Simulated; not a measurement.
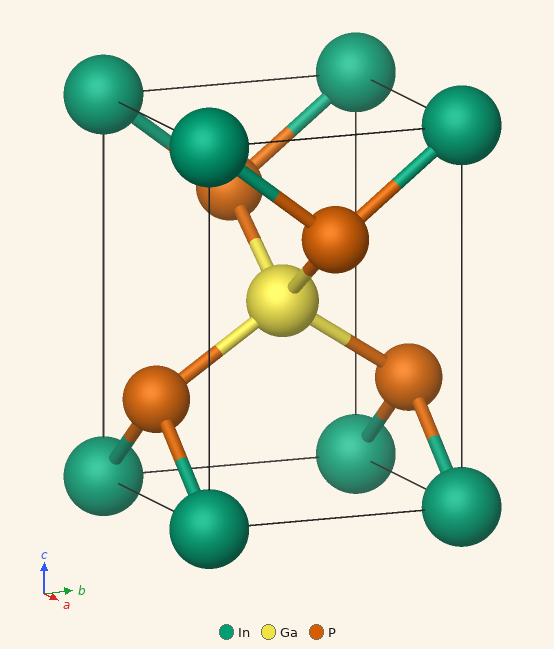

A ball-and-stick rendering, viewed slightly off an axis. One simulation cell is framed, with atoms on its boundary repeated.

Here is the input:
```yaml
crystal:
  lattice:
    - [4.0424431, 0.0, 0.0]
    - [0.0, 4.0424431, 0.0]
    - [0.0, 0.0, 5.7663221]
  atoms:
    - { symbol: In, position: [0.0, 0.0, 0.0] }
    - { symbol: Ga, position: [0.5, 0.5, 0.5] }
    - { symbol: P, position: [0.0, 0.5, 0.729172] }
    - { symbol: P, position: [0.5, 0.0, 0.270828] }
basis:
  ecutwfc: 500
kpoints:
  mp_grid: { grid: [8, 8, 6] }
  band_path:
    path:
      - [[0.0, 0.0, 0.0], [0.0, 0.5, 0.0], [0.5, 0.5, 0.0], [0.0, 0.0, 0.0], [0.0, 0.0, 0.5], [0.0, 0.5, 0.5], [0.5, 0.5, 0.5], [0.0, 0.0, 0.5]]
      - [[0.0, 0.5, 0.0], [0.0, 0.5, 0.5]]
      - [[0.5, 0.5, 0.0], [0.5, 0.5, 0.5]]
    npoints: 14
hamiltonian:
  xc: r2scan
scf:
  occupations: { method: gaussian, width: 0.02 }
  n_extra_bands: 10
output:
  forces: true
  stress: true
  eigenvalues: true
  populations: true
  dos: { projected: true, de: 0.02, nscf_kmesh: { grid: [12, 12, 9] } }
  bader: true
  write_density: true
  write_potential: true
  elf: true
  volumetric_format: npy
```
Run as:
```sh
dft run input.yaml --threads 1 --pin off --max-ram 3072MiB --backend cpu --events-out ev --progress --plain --runs-dir out
```

Results below were computed with an electronic-structure code, DFT r2SCAN, scalar-relativistic, plane waves, PAW; the settings were a 500 eV plane-wave basis, 8×8×6 k-mesh, Gaussian smearing of 0.02 eV, no spin polarisation.

Question: What does a Bader analysis give?

Answer: In +0.95 e; Ga +0.92 e; P -0.93 e.

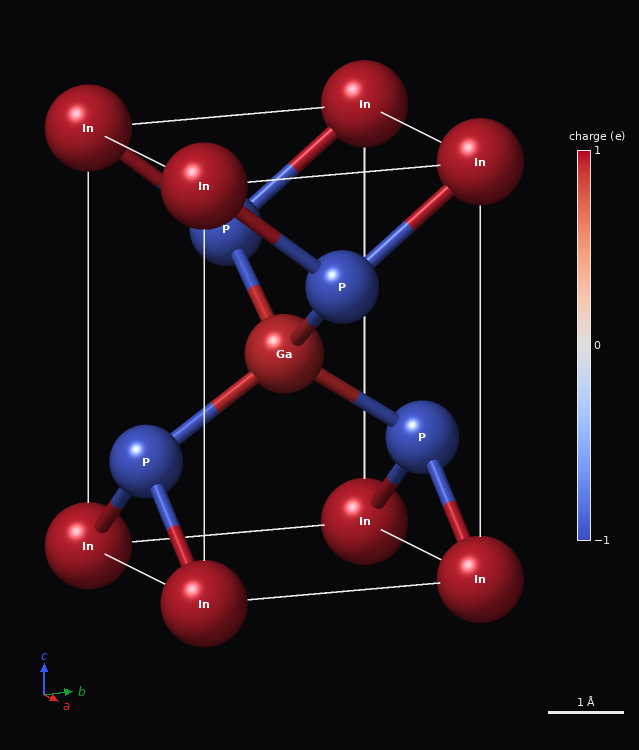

The atoms coloured by those charges.

The structure comes from a structure type filled with these elements by a generator (whether the compound takes this form wasn't checked). Earlier steps of the study may have refined or changed the cell and positions. It was run through an electronic-structure code as a DFT input.

Timing: the r2SCAN single point behind this (4 atoms in its input) took 2.2 min of wall time on one thread of Arm Neoverse V2, with a peak memory of 0.65 GiB. The host was shared, and the program was a development build.
